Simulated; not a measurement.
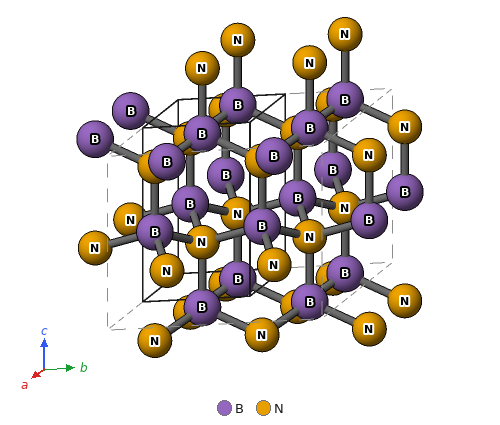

System BN (space group P6_3mc, No. 186); source of the atomic positions: coordinates from a relaxation with DFT, PBEsol, plane waves, PAW; the starting structure was generated, so it need not be a known form of this composition.

Bonds are taken as B–N below 1.8 Å. Simplification: prune 0- and 1-connected atoms, fold 2-connected ones into links.

What kind of net remains, and which atoms are its nodes?

Answer. A uninodal 4-connected, three-periodic net: B and N are 4-connected nodes.

Does the net have a name?

Answer. It is the lon net, known from lonsdaleite, wurtzite and tridymite.

Is the net interpenetrated?

Answer. It is a single net, without interpenetration.

How many nodes does the smallest cycle have?

Answer. Six.

The simplified net, drawn on the atoms' positions. Nodes are coloured by element. Short stubs are edges that leave the cut-out.

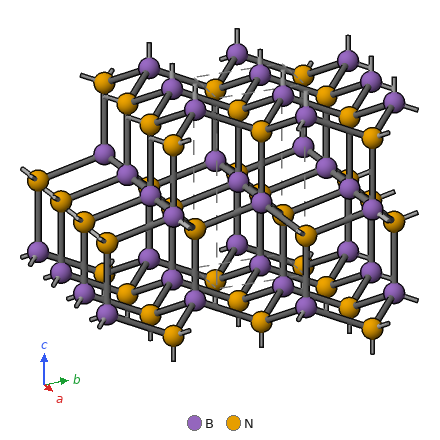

A run of the PBEsol relaxation behind this (4 atoms in its input) took 9.1 s (wall time) on 2 threads of Intel Xeon Platinum 8375C (Ice Lake), with a peak memory of 0.36 GiB. The host was shared, so the time is rough. The program was a development build.
